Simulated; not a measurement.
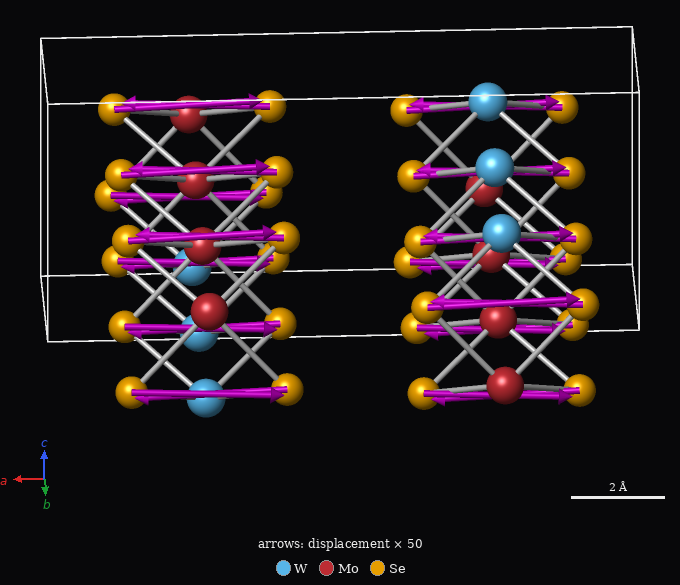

A relaxation of crystalline MoWSe4 (built on the 2H bulk host type). The starting structure is drawn; purple arrows show the displacements (the part carried along by the change of the cell is left out), 50 times their true length.

Style: ball-and-stick. Shown: the cell of the calculation, repeated 1 × 3 × 1 with one cell outlined, from a free direction.

These are results of an electronic-structure code, DFT, r2SCAN+rVV10, plane waves, PAW, not measurements.

The input:
```yaml
crystal:
  lattice:
    - [12.7585646481, 0.0, 0.0]
    - [0.0, 3.2787676238, 0.0]
    - [0.0, 0.0, 5.6802483263]
  atoms:
    - { symbol: W, position: [0.75, 0.5, 0.16569463] }
    - { symbol: Mo, position: [0.25, 0.0, 0.3323548578] }
    - { symbol: Se, position: [0.8814783533, 0.0, 0.3337514113] }
    - { symbol: Se, position: [0.3816326969, 0.5, 0.1669005842] }
    - { symbol: Se, position: [0.6185216467, 0.0, 0.3337514113] }
    - { symbol: Se, position: [0.1183673031, 0.5, 0.1669005842] }
    - { symbol: Mo, position: [0.75, 0.0, 0.6676451422] }
    - { symbol: W, position: [0.25, 0.5, 0.83430537] }
    - { symbol: Se, position: [0.8816326969, 0.5, 0.8330994158] }
    - { symbol: Se, position: [0.3814783533, 0.0, 0.6662485887] }
    - { symbol: Se, position: [0.6183673031, 0.5, 0.8330994158] }
    - { symbol: Se, position: [0.1185216467, 0.0, 0.6662485887] }
kpoints:
  mp_grid: { grid: [2, 8, 4] }
hamiltonian:
  xc: r2scan
  dispersion: rvv10
scf:
  occupations: { method: fermi_dirac, width: 0.02 }
relax:
  f_tol: 0.005
  cell: {}
```

Atoms of which element are displaced furthest, and by how much?

Selenium: up to 0.066 Å, against 0.001 Å for molybdenum.

What happened in the run?

Over 3 accepted moves (5 points after the start) the energy falls by 80.1 meV per cell of the calculation. The largest force component goes from 0.29 to 0.0024 eV/Å. Pressure: 0.98 GPa at the start and 0.02 GPa at the end. The line search rejected the trial step at point 1 of the run, counted from 0. The SCF was repeated once at an unchanged geometry on a basis and grid sized afresh for the cell, which shifted the energy by 2.0 meV per cell of the calculation at most. The largest moves relative to the cell, 0.066 Å, are those of Se3, Se5, Se10 and Se12. Se3 goes along −a. Largest moves by element: Se 0.066 Å, Mo 0.001 Å, W 0.001 Å. The drawn cell changes as follows: a 12.759 → 13.118 Å (+2.8 %), b 3.279 → 3.303 Å (+0.7 %), c 5.680 → 5.723 Å (+0.7 %); the volume changes by +4.4 %. The space group stays Pmma (No. 51).

Timing: the r2SCAN+rVV10 relaxation behind this (12 atoms in its input) took 35 s (wall time) on one NVIDIA H100 GPU, with 2 threads of AMD EPYC 7R13 (Zen 3). The machine was shared, and the program was a development build.
